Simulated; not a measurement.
A periodic structure is given below.

```xyz
2
Lattice="3.1750 0.0000 0.0000 -1.5875 2.7496 0.0000 0.0000 0.0000 5.1543" Properties=species:S:1:pos:R:3 pbc="T T T"
Mg    0.0000    1.8331    1.2886
Mg    1.5875    0.9165    3.8657
```

Question: Interpret the file: composition, symmetry and coordination.

Answer: The element is magnesium. It is primitive hexagonal, space group P6_3/mmc (No. 194). It belongs to the family called hexagonal close-packed (Mg type). The cell holds two atoms. Mg is coordinated by twelve Mg in an anticuboctahedral arrangement at 3.16 to 3.17 Å. The bonds build a three-dimensional framework.

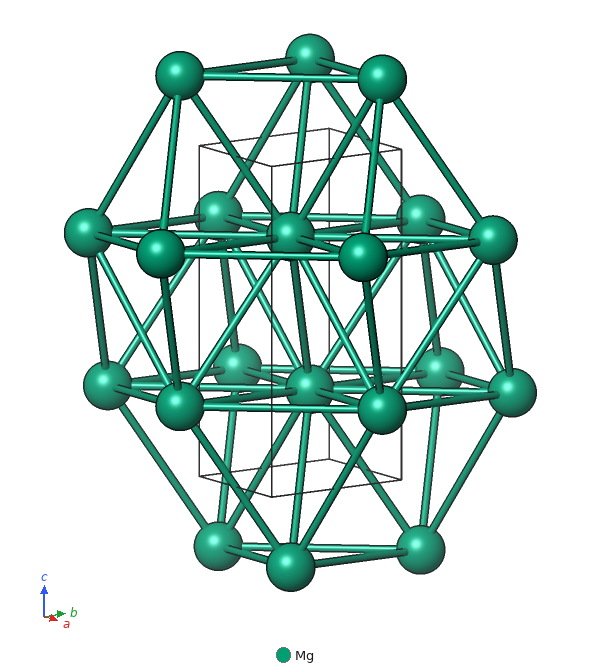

This ball-and-stick model is shown slightly off an axis. The conventional unit cell is drawn as a box. Bonded neighbours in the next cells are drawn too.

The initial geometry was a structure as deposited in the Crystallography Open Database. Earlier steps of the study may have refined or changed the cell and positions. The program was used for an electronic-structure calculation on it.
